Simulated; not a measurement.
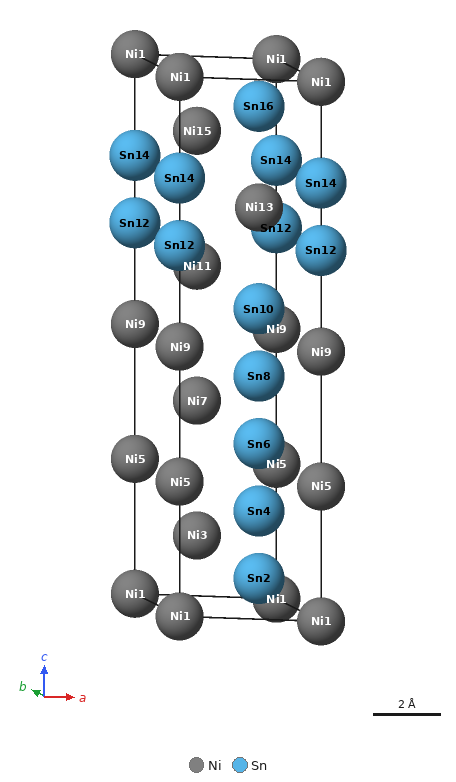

**Figure 1.** The starting structure (spheres-only view of the cell of the calculation, seen slightly off an axis; atoms are numbered from 1 in the order of the input).

**Run report: NiSn, geometry relaxation**

NiSn (P-6m2, 16 atoms in the cell), computed with DFT PBE, scalar-relativistic, plane waves, PAW.

The structure was built on a prototype by a generator; it need not be a known phase. The run did not end well. It belongs to a series of runs on one base structure; here: stacking ABABABCB. Figures and captions count atoms from 1; the log counts them from 0 in places.

Input
```yaml
crystal:
  lattice:
    - [4.3414188973, 0.0, 0.0]
    - [-2.1707094487, 3.7597790536, 0.0]
    - [0.0, 0.0, 16.4161603997]
  atoms:
    - { symbol: Ni, position: [0.0, 0.0, 0.0] }
    - { symbol: Sn, position: [0.6666666667, 0.3333333333, 0.0625] }
    - { symbol: Ni, position: [0.3333333333, 0.6666666667, 0.125] }
    - { symbol: Sn, position: [0.6666666667, 0.3333333333, 0.1875] }
    - { symbol: Ni, position: [0.0, 0.0, 0.25] }
    - { symbol: Sn, position: [0.6666666667, 0.3333333333, 0.3125] }
    - { symbol: Ni, position: [0.3333333333, 0.6666666667, 0.375] }
    - { symbol: Sn, position: [0.6666666667, 0.3333333333, 0.4375] }
    - { symbol: Ni, position: [0.0, 0.0, 0.5] }
    - { symbol: Sn, position: [0.6666666667, 0.3333333333, 0.5625] }
    - { symbol: Ni, position: [0.3333333333, 0.6666666667, 0.625] }
    - { symbol: Sn, position: [0.0, 0.0, 0.6875] }
    - { symbol: Ni, position: [0.6666666667, 0.3333333333, 0.75] }
    - { symbol: Sn, position: [0.0, 0.0, 0.8125] }
    - { symbol: Ni, position: [0.3333333333, 0.6666666667, 0.875] }
    - { symbol: Sn, position: [0.6666666667, 0.3333333333, 0.9375] }
basis:
  ecutwfc: 420
kpoints:
  mp_grid: { grid: [12, 12, 2] }
hamiltonian:
  xc: pbe
scf:
  occupations: { method: gaussian, width: 0.1 }
output:
  forces: true
  stress: true
  eigenvalues: true
  populations: true
relax:
  adjacent_minimum: "off"
  f_tol: 0.01
  max_steps: 45
  cell: { stress_tol: 0.05 }
```

Machine: 2 threads of Intel Xeon @ 2.50GHz (Skylake/Cascade Lake), 189 GiB of memory available, shared host.

Launched with:
```bash
dft run input.yaml --threads 2 --pin off --max-ram 5120MiB --backend cpu --events-out ev --progress --plain --runs-dir out
```

Log
```
Engine: dft, x86_64-unknown-linux-gnu
Pseudopotentials: kind: paw
Pseudopotential: Ni, paw, valence charge 18, recommended cutoff 420 eV (normal), Ni.paw
Pseudopotential: Sn, paw, valence charge 14, recommended cutoff 420 eV (normal), Sn.paw
Functional definition: PBE
  parameter kappa = 0.804
  parameter beta = 0.06672455060314922
  exchange = pbe_x(kappa = kappa, mu = beta*pi^2/3)
  correlation = pbe_c(beta = beta)
Crystal: 16 atoms, lattice volume = 267.957 Å³
Basis set: ecut = 420 eV, 5257 PW (Γ), exchange–correlation on 60×60×240 points (8 copies of the dense FFT grid, shifted against one another)
Bands: 154, of which v1, the nominal top of the filled ones, is band 128 counted from 1 (127 counted from 0)
Symmetry: 12 space group operations
Space group: P-6m2 (ITA 187), of the structure as read, at distance tolerance 6.4e-5 Å
k-points: 38 of 288 (time reversal used)
Non-local potential: Ni, projectors of the file, l = 0: 3, l = 1: 2, l = 2: 3, l = 3: 1
Non-local potential: Sn, projectors of the file, l = 0: 2, l = 1: 2, l = 2: 2, l = 3: 2
PAW form: soft (Blöchl's): semilocal exchange-correlation on the pseudo side does not see the compensation charge
PAW one-centre angular grid: Ni, 590 points (default); XC on 64 Gauss nodes
PAW one-centre angular grid: Sn, 590 points (default); XC on 64 Gauss nodes
Initial density: superposition of atomic densities (neutral atoms: chi_scale 0, normalization atom), corrected by the library's trained network
Initial wavefunctions: pseudopotential atomic-orbital guess
Functional: x = pbe(κ = 0.804, μ = 0.2195149727645171), c = pbe(β = 0.06672455060314922)
SCF iter   1: F=—  HF=-94878.632754 eV  |F-HF|=—  |Δ(HF+E_count)|=         —  Δρ=9.71e-3  dr2=2.22e-1  ethr=1.77e-3  ⟨swp⟩=5.6  Hψ=26261  notcnv=0  defer=263
preconditioner: auto → Kerker (q_TF=auto, 2.708 Å⁻¹)  [metal: Δε(μ)=0.011 eV  Ē_g=15.303 eV  σ=0.100 eV  W_gap=0.06  n_scr=80 (ndim 8)  ℏωp=31.4 eV  f_vac=0.001  D(μ)=10.71/eV (n_scr^D=80)]
SCF iter   2: F=—  HF=-94878.615366 eV  |F-HF|=—  |Δ(HF+E_count)|=   1.74e-2  Δρ=3.75e-3  dr2=7.04e-2  ethr=8.65e-5  ⟨swp⟩=1.3  Hψ=6799  notcnv=0  defer=297
SCF iter   3: F=—  HF=-94878.609953 eV  |F-HF|=—  |Δ(HF+E_count)|=   5.41e-3  Δρ=1.10e-3  dr2=2.07e-2  ethr=2.75e-5  ⟨swp⟩=1.1  Hψ=5170  notcnv=0  defer=297
SCF iter   4: F=—  HF=-94878.609177 eV  |F-HF|=—  |Δ(HF+E_count)|=   7.76e-4  Δρ=5.43e-4  dr2=4.17e-3  ethr=8.09e-6  ⟨swp⟩=1.7  Hψ=5372  notcnv=0  defer=297
SCF iter   5: F=—  HF=-94878.609025 eV  |F-HF|=—  |Δ(HF+E_count)|=   1.51e-4  Δρ=1.25e-4  dr2=4.99e-4  ethr=1.63e-6  ⟨swp⟩=1.2  Hψ=5265  notcnv=0  defer=297
SCF iter   6: F=—  HF=-94878.609030 eV  |F-HF|=—  |Δ(HF+E_count)|=   5.14e-6  Δρ=6.41e-5  dr2=6.24e-5  ethr=1.95e-7  ⟨swp⟩=1.5  Hψ=5708  notcnv=0  defer=297
SCF iter   7: F=—  HF=-94878.609044 eV  |F-HF|=—  |Δ(HF+E_count)|=   1.36e-5  Δρ=4.39e-5  dr2=7.77e-6  ethr=2.44e-8  ⟨swp⟩=2.0  Hψ=7032  notcnv=0  defer=298
SCF iter   8: F=—  HF=-94878.609044 eV  |F-HF|=—  |Δ(HF+E_count)|=   2.99e-7  Δρ=1.74e-5  dr2=8.70e-7  ethr=3.04e-9  ⟨swp⟩=2.0  Hψ=7684  notcnv=0  defer=298
SCF iter   9: F=-94878.609044 eV  HF=-94878.609044 eV  |F-HF|=8.96e-8  |Δ(HF+E_count)|=   8.57e-8  Δρ=5.82e-6  dr2=9.79e-8  ethr=3.91e-11  ⟨swp⟩=12.7  Hψ=41133  notcnv=0
SCF 1 converged in 9 iterations: F = -94878.609044 eV  dr2 = 9.79e-8
  greatest PAW one-centre occupation: 1.001 electrons in one spin orbital (limit 2), on the Ni atom at site 2 (counted from 0), in its partial waves of l = 1
relax step   1: F+E_penalty+E_count = -94878.60904357 eV  Δ(F+E_penalty+E_count) = +0.000e0 eV  max|allowed force component| = 1.896e1 eV/Å  Δτ_max = 0.0000 Å  P = +44.411 GPa  Ω = 267.957 Å³  (9 SCF iters, dr2 threshold 1.00e-7 eV, accepted)
Crystal: 16 atoms, lattice volume = 280.069 Å³
Basis set: ecut = 420 eV, 5511 PW (Γ), exchange–correlation on 60×60×240 points (8 copies of the dense FFT grid, shifted against one another)
Initial density: handed on by an earlier stage of this run
Initial wavefunctions: those handed on with the density
iter 1 solved again at ethr=2.28e-4 eV; its pass at ethr=3.10e-3 eV (dr2=5.83e-1 eV) is discarded
SCF iter   1: F=—  HF=-94894.210124 eV  |F-HF|=—  |Δ(HF+E_count)|=         —  Δρ=1.59e-2  dr2=5.88e-1  ethr=2.28e-4  ⟨swp⟩=3.6  Hψ=30714  notcnv=0
preconditioner: auto → Kerker (q_TF=auto, 2.688 Å⁻¹)  [metal: Δε(μ)=0.006 eV  Ē_g=14.899 eV  σ=0.100 eV  W_gap=0.03  n_scr=80 (ndim 8)  ℏωp=30.7 eV  f_vac=0.010  D(μ)=11.40/eV (n_scr^D=80)]
SCF iter   2: F=—  HF=-94894.110159 eV  |F-HF|=—  |Δ(HF+E_count)|=   1.00e-1  Δρ=6.83e-3  dr2=1.36e-1  ethr=2.28e-4  ⟨swp⟩=2.0  Hψ=10182  notcnv=0
SCF iter   3: F=—  HF=-94894.082061 eV  |F-HF|=—  |Δ(HF+E_count)|=   2.81e-2  Δρ=1.85e-3  dr2=1.70e-2  ethr=5.29e-5  ⟨swp⟩=2.0  Hψ=7312  notcnv=0
SCF iter   4: F=—  HF=-94894.079872 eV  |F-HF|=—  |Δ(HF+E_count)|=   2.19e-3  Δρ=8.08e-4  dr2=2.73e-3  ethr=6.63e-6  ⟨swp⟩=2.0  Hψ=8285  notcnv=0
SCF iter   5: F=—  HF=-94894.079733 eV  |F-HF|=—  |Δ(HF+E_count)|=   1.39e-4  Δρ=2.47e-4  dr2=7.45e-4  ethr=1.07e-6  ⟨swp⟩=2.0  Hψ=10452  notcnv=0
SCF iter   6: F=—  HF=-94894.079824 eV  |F-HF|=—  |Δ(HF+E_count)|=   9.15e-5  Δρ=6.07e-5  dr2=1.03e-4  ethr=2.91e-7  ⟨swp⟩=1.0  Hψ=5852  notcnv=0
SCF iter   7: F=—  HF=-94894.079823 eV  |F-HF|=—  |Δ(HF+E_count)|=   7.91e-7  Δρ=5.44e-5  dr2=4.06e-5  ethr=4.04e-8  ⟨swp⟩=1.4  Hψ=5891  notcnv=0
SCF iter   8: F=—  HF=-94894.079823 eV  |F-HF|=—  |Δ(HF+E_count)|=   6.55e-7  Δρ=1.40e-5  dr2=2.75e-6  ethr=1.59e-8  ⟨swp⟩=1.0  Hψ=5852  notcnv=0
SCF iter   9: F=-94894.079821 eV  HF=-94894.079822 eV  |F-HF|=1.54e-6  |Δ(HF+E_count)|=   9.20e-8  Δρ=1.73e-5  dr2=1.47e-6  ethr=6.25e-10  ⟨swp⟩=8.8  Hψ=27820  notcnv=0
SCF 2 converged in 9 iterations: F = -94894.079821 eV  dr2 = 1.47e-6
  greatest PAW one-centre occupation: 1.001 electrons in one spin orbital (limit 2), on the Ni atom at site 12 (counted from 0), in its partial waves of l = 1
relax step   2: F+E_penalty+E_count = -94894.07982096 eV  Δ(F+E_penalty+E_count) = -1.547e1 eV  max|allowed force component| = 7.264e0 eV/Å  Δτ_max = 0.1551 Å  P = +21.223 GPa  Ω = 280.069 Å³  energy of the carried Pulay correction = -1.215e-2 eV  (9 SCF iters, dr2 threshold 1.60e-6 eV, accepted)
Crystal: 16 atoms, lattice volume = 287.012 Å³
Basis set: ecut = 420 eV, 5575 PW (Γ), exchange–correlation on 60×60×240 points (8 copies of the dense FFT grid, shifted against one another)
iter 1 solved again at ethr=8.83e-5 eV; its pass at ethr=3.10e-3 eV (dr2=2.26e-1 eV) is discarded
SCF iter   1: F=—  HF=-94900.600464 eV  |F-HF|=—  |Δ(HF+E_count)|=         —  Δρ=9.83e-3  dr2=2.29e-1  ethr=8.83e-5  ⟨swp⟩=3.4  Hψ=36177  notcnv=0
preconditioner: auto → LDOS  [metal: Δε(μ)=0.012 eV  Ē_g=14.635 eV  σ=0.100 eV  W_gap=0.07  n_scr=80 (ndim 8)  ℏωp=30.4 eV  f_vac=0.012  D(μ)=10.68/eV (n_scr^D=80)  β→1.0]
SCF iter   2: F=—  HF=-94900.605157 eV  |F-HF|=—  |Δ(HF+E_count)|=   4.69e-3  Δρ=1.01e-2  dr2=1.88e-1  ethr=8.83e-5  ⟨swp⟩=2.1  Hψ=10485  notcnv=0
SCF iter   3: F=—  HF=-94900.579603 eV  |F-HF|=—  |Δ(HF+E_count)|=   2.56e-2  Δρ=4.56e-3  dr2=4.58e-2  ethr=7.34e-5  ⟨swp⟩=2.0  Hψ=10403  notcnv=0
SCF iter   4: F=—  HF=-94900.575477 eV  |F-HF|=—  |Δ(HF+E_count)|=   4.13e-3  Δρ=1.21e-3  dr2=5.22e-3  ethr=1.79e-5  ⟨swp⟩=1.9  Hψ=7128  notcnv=0
SCF iter   5: F=—  HF=-94900.575034 eV  |F-HF|=—  |Δ(HF+E_count)|=   4.43e-4  Δρ=3.72e-4  dr2=2.66e-4  ethr=2.04e-6  ⟨swp⟩=2.3  Hψ=9459  notcnv=0
SCF iter   6: F=—  HF=-94900.575094 eV  |F-HF|=—  |Δ(HF+E_count)|=   5.94e-5  Δρ=9.79e-5  dr2=2.77e-5  ethr=1.04e-7  ⟨swp⟩=2.0  Hψ=9887  notcnv=0
SCF iter   7: F=—  HF=-94900.575097 eV  |F-HF|=—  |Δ(HF+E_count)|=   2.95e-6  Δρ=7.86e-5  dr2=1.29e-5  ethr=1.08e-8  ⟨swp⟩=2.0  Hψ=6687  notcnv=0
SCF iter   8: F=—  HF=-94900.575097 eV  |F-HF|=—  |Δ(HF+E_count)|=   3.05e-8  Δρ=3.45e-5  dr2=2.81e-6  ethr=5.05e-9  ⟨swp⟩=1.5  Hψ=5301  notcnv=0
SCF iter   9: F=-94900.575097 eV  HF=-94900.575097 eV  |F-HF|=1.80e-7  |Δ(HF+E_count)|=   9.90e-8  Δρ=8.40e-6  dr2=1.92e-7  ethr=6.25e-10  ⟨swp⟩=8.9  Hψ=29486  notcnv=0
SCF 3 converged in 9 iterations: F = -94900.575097 eV  dr2 = 1.92e-7
relax step   3: F+E_penalty+E_count = -94900.57509654 eV  Δ(F+E_penalty+E_count) = -6.495e0 eV  max|allowed force component| = 3.656e0 eV/Å  Δτ_max = 0.0977 Å  P = +11.444 GPa  Ω = 287.012 Å³  energy of the carried Pulay correction = -1.887e-2 eV  (9 SCF iters, dr2 threshold 1.60e-6 eV, accepted)
Crystal: 16 atoms, lattice volume = 290.917 Å³
Basis set: ecut = 420 eV, 5649 PW (Γ), exchange–correlation on 60×60×240 points (8 copies of the dense FFT grid, shifted against one another)
iter 1 solved again at ethr=7.47e-5 eV; its pass at ethr=3.10e-3 eV (dr2=1.91e-1 eV) is discarded
SCF iter   1: F=—  HF=-94904.163912 eV  |F-HF|=—  |Δ(HF+E_count)|=         —  Δρ=7.07e-3  dr2=1.93e-1  ethr=7.47e-5  ⟨swp⟩=3.4  Hψ=36180  notcnv=0
preconditioner: auto → LDOS  [metal: Δε(μ)=0.006 eV  Ē_g=14.490 eV  σ=0.100 eV  W_gap=0.03  n_scr=94 (ndim 8)  ℏωp=30.2 eV  f_vac=0.013  D(μ)=10.73/eV (n_scr^D=80)  β→1.0]
SCF iter   2: F=—  HF=-94904.167516 eV  |F-HF|=—  |Δ(HF+E_count)|=   3.60e-3  Δρ=7.60e-3  dr2=1.09e-1  ethr=7.47e-5  ⟨swp⟩=2.1  Hψ=10454  notcnv=0
SCF iter   3: F=—  HF=-94904.151646 eV  |F-HF|=—  |Δ(HF+E_count)|=   1.59e-2  Δρ=3.73e-3  dr2=3.04e-2  ethr=4.27e-5  ⟨swp⟩=2.0  Hψ=11045  notcnv=0
SCF iter   4: F=—  HF=-94904.148872 eV  |F-HF|=—  |Δ(HF+E_count)|=   2.77e-3  Δρ=8.94e-4  dr2=2.83e-3  ethr=1.19e-5  ⟨swp⟩=1.9  Hψ=6447  notcnv=0
SCF iter   5: F=—  HF=-94904.148587 eV  |F-HF|=—  |Δ(HF+E_count)|=   2.85e-4  Δρ=3.08e-4  dr2=2.10e-4  ethr=1.11e-6  ⟨swp⟩=2.2  Hψ=8867  notcnv=0
```

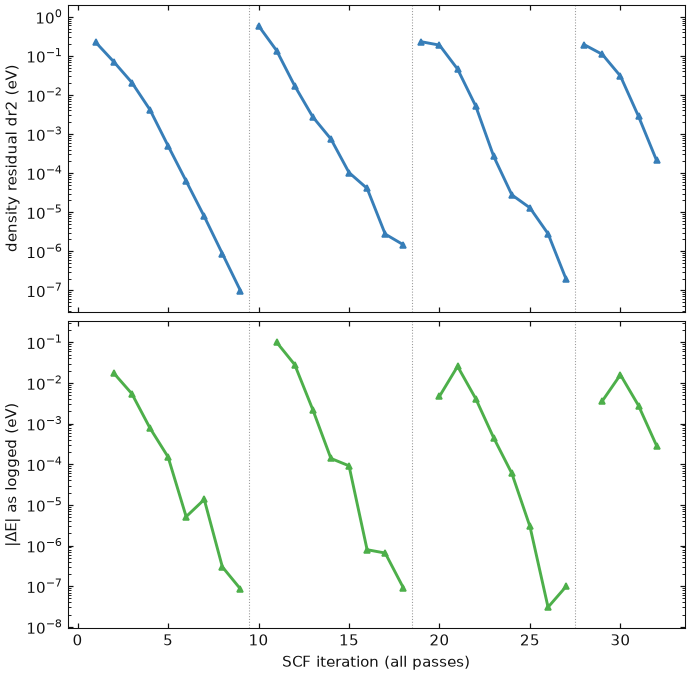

**Figure 2.** Convergence of the self-consistent field: density residual dr2 and size of the energy change against the SCF iteration. Dotted lines part the SCF passes that the log prints in full.

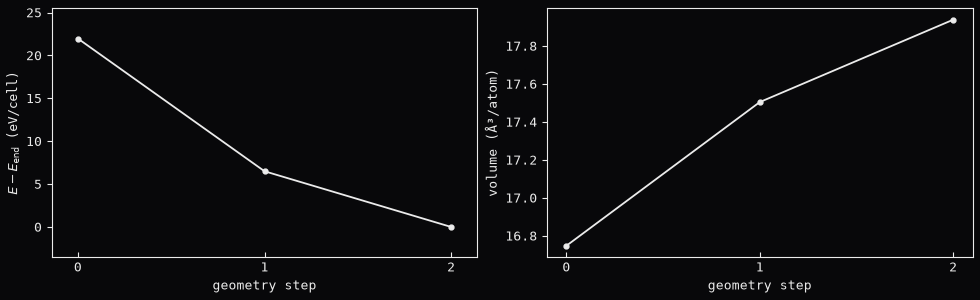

**Figure 3.** Progress of the relaxation, step by step (the first geometry is step 0 here and step 1 in the log).

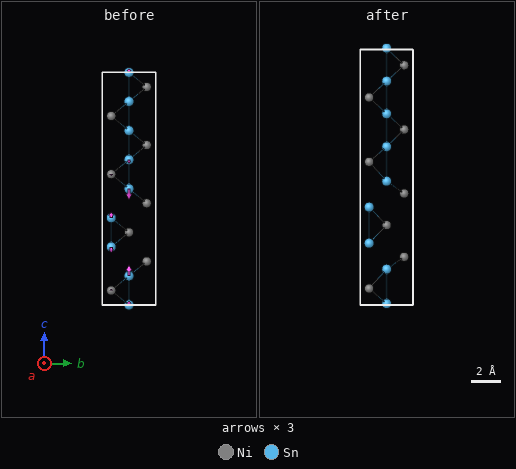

**Figure 4.** Before (left) and after (right) the relaxation, at one scale (ball-and-stick view of the cell of the calculation (origin shifted), along the a axis). The pink arrows give the displacements (without the part carried along by the change of the cell), magnified 3 times. The run was cut off at its time limit before it had confirmed the relaxation, so the last structure need not be the relaxed one. The largest moves relative to the cell, 0.28 Å, are those of Sn10 and Sn16. By element the largest moves are Sn 0.28 Å, Ni 0.04 Å. Cell: a = b 4.341 → 4.287 Å (−1.3 %), c 16.416 → 18.034 Å (+9.9 %). Volume +7.1 %. Among the contacts that change: Sn12–Sn14 2.052 → 2.550 Å, Sn2–Sn16 2.052 → 2.437 Å, Sn2–Sn4 2.052 → 2.324 Å, Sn4–Sn6 2.052 → 2.305 Å. Among the angles that change: Sn12–Ni13–Sn14 44.5° → 54.5°, Sn16–Ni1–Sn16 106.5° → 98.6°, Sn2–Ni1–Sn16 44.5° → 52.3°. The space group stays P-6m2 (No. 187). Over 2 geometry steps the energy falls by 21.966 eV per cell of the calculation. Largest force component: 19 eV/Å at the start, 3.7 eV/Å at the end. Pressure: 44.41 GPa at the start and 11.44 GPa at the end. (Atoms are counted from 1 in the order of the input.)

Trajectory as extended XYZ (Å, eV, eV/Å), 3 frames, from step=1 to step=3
```
16
Lattice="4.3414 0.0000 0.0000 -2.1707 3.7598 0.0000 0.0000 0.0000 16.4162" Properties=species:S:1:pos:R:3:forces:R:3 step=1 energy=-94878.60904 pressure_GPa=44.41
Ni    0.0000    0.0000    0.0000    0.0000   0.0000  -0.5479
Sn    2.1707    1.2533    1.0260    0.0000   0.0000   0.0477
Ni    0.0000    2.5065    2.0520    0.0000   0.0000  -0.0657
Sn    2.1707    1.2533    3.0780    0.0000   0.0000   0.1222
Ni    0.0000    0.0000    4.1040    0.0000   0.0000   0.0000
Sn    2.1707    1.2533    5.1300    0.0000   0.0000  -0.1222
Ni    0.0000    2.5065    6.1561    0.0000   0.0000   0.0657
Sn    2.1707    1.2533    7.1821    0.0000   0.0000  -0.0477
Ni    0.0000    0.0000    8.2081    0.0000   0.0000   0.5479
Sn    2.1707    1.2533    9.2341    0.0000   0.0000  18.9444
Ni    0.0000    2.5065   10.2601    0.0000   0.0000   0.0791
Sn    0.0000    0.0000   11.2861    0.0000   0.0000 -18.9616
Ni    2.1707    1.2533   12.3121    0.0000   0.0000   0.0000
Sn    0.0000    0.0000   13.3381    0.0000   0.0000  18.9616
Ni    0.0000    2.5065   14.3641    0.0000   0.0000  -0.0791
Sn    2.1707    1.2533   15.3902    0.0000   0.0000 -18.9444
16
Lattice="4.3319 0.0000 0.0000 -2.1660 3.7516 0.0000 0.0000 0.0000 17.2335" Properties=species:S:1:pos:R:3:forces:R:3 step=2 energy=-94894.07982 pressure_GPa=21.22
Ni    0.0000    0.0000   -0.0090    0.0000   0.0000  -0.4543
Sn    2.1660    1.2505    1.0543    0.0000   0.0000  -4.0052
Ni    0.0000    2.5010    2.1531    0.0000   0.0000  -0.1180
Sn    2.1660    1.2505    3.2293    0.0000   0.0000  -0.7039
Ni    0.0000    0.0000    4.3084    0.0000   0.0000   0.0000
Sn    2.1660    1.2505    5.3874    0.0000   0.0000   0.7039
Ni    0.0000    2.5010    6.4637    0.0000   0.0000   0.1180
Sn    2.1660    1.2505    7.5625    0.0000   0.0000   4.0052
Ni    0.0000    0.0000    8.6257    0.0000   0.0000   0.4543
Sn    2.1660    1.2505    9.8567    0.0000   0.0000   7.2640
Ni    0.0000    2.5010   10.7722    0.0000   0.0000   0.1300
Sn    0.0000    0.0000   11.7112    0.0000   0.0000  -4.3726
Ni    2.1660    1.2505   12.9251    0.0000   0.0000   0.0000
Sn    0.0000    0.0000   14.1390    0.0000   0.0000   4.3726
Ni    0.0000    2.5010   15.0780    0.0000   0.0000  -0.1300
Sn    2.1660    1.2505   15.9936    0.0000   0.0000  -7.2640
16
Lattice="4.2868 0.0000 0.0000 -2.1434 3.7125 0.0000 0.0000 0.0000 18.0341" Properties=species:S:1:pos:R:3:forces:R:3 step=3 energy=-94900.57510 pressure_GPa=11.44
Ni    0.0000    0.0000   -0.0375    0.0000   0.0000  -0.4044
Sn    2.1434    1.2375    1.0319    0.0000   0.0000  -2.0976
Ni    0.0000    2.4750    2.2392    0.0000   0.0000  -0.1326
Sn    2.1434    1.2375    3.3559    0.0000   0.0000  -0.4092
Ni    0.0000    0.0000    4.5085    0.0000   0.0000   0.0000
Sn    2.1434    1.2375    5.6611    0.0000   0.0000   0.4092
Ni    0.0000    2.4750    6.7778    0.0000   0.0000   0.1326
Sn    2.1434    1.2375    7.9851    0.0000   0.0000   2.0976
Ni    0.0000    0.0000    9.0546    0.0000   0.0000   0.4044
Sn    2.1434    1.2375   10.4219    0.0000   0.0000   3.6562
Ni    0.0000    2.4750   11.2884    0.0000   0.0000   0.1509
Sn    0.0000    0.0000   12.2505    0.0000   0.0000  -2.2717
Ni    2.1434    1.2375   13.5256    0.0000   0.0000   0.0000
Sn    0.0000    0.0000   14.8007    0.0000   0.0000   2.2717
Ni    0.0000    2.4750   15.7628    0.0000   0.0000  -0.1509
Sn    2.1434    1.2375   16.6292    0.0000   0.0000  -3.6562
```

What the run reported

- outcome: stopped at the time limit
- space group (tolerance 0.01 Å): P-6m2 (187)
- final cell: a = 4.287 Å, b = 4.287 Å, c = 18.034 Å, α = 90.00°, β = 90.00°, γ = 120.00°
- wall time: 11 min (CPU time 22 min)
- peak memory: 1.5 GiB

Diagnosis

The run was cut off by its time limit, so the output is incomplete.
